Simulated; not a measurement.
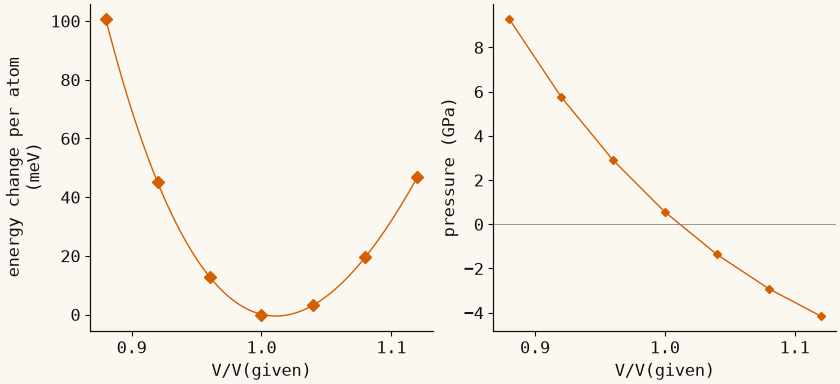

Plotted: energy change per atom and pressure against V/V(given) for Sb, space group Pm-3m (No. 221).

Cell as given: a = 3.123 Å, b = 3.123 Å, c = 3.123 Å, α = 90.00°, β = 90.00°, γ = 90.00°; 1 atom.

How it was computed, with an electronic-structure code: plane-wave DFT, scalar-relativistic PAW made under PBE with cores redone for the functional, no dispersion; the given relaxed cell is scaled uniformly, energy at zero smearing counts from the unscaled cell, pressure at the given Fermi-Dirac smearing is positive in compression. Level: revPBE, no spin polarisation.

```
       setting     value
   wave cutoff    420 eV
smearing width    0.1 eV
        k mesh  11×11×11
```

V(given) is 30.45 Å³/atom.

Q: How stiff is the solid, and where is its volume at rest?

A: A third-order Birch–Murnaghan fit gives V0 = 30.79 Å³/atom, B0 = 50.1 GPa and B′ = 3.9.

Q: How does the pressure vary with V/V(given)?

A: It falls from 9.30 GPa at V/V(given) 0.88 to −4.15 GPa at 1.12, and changes sign near 1.01.

Run times: 7 timed runs behind this (revPBE equation of state) took 0.4 to 0.59 s of wall time each (median 0.43 s), on 2 threads (processor not recorded). The program was a development build.
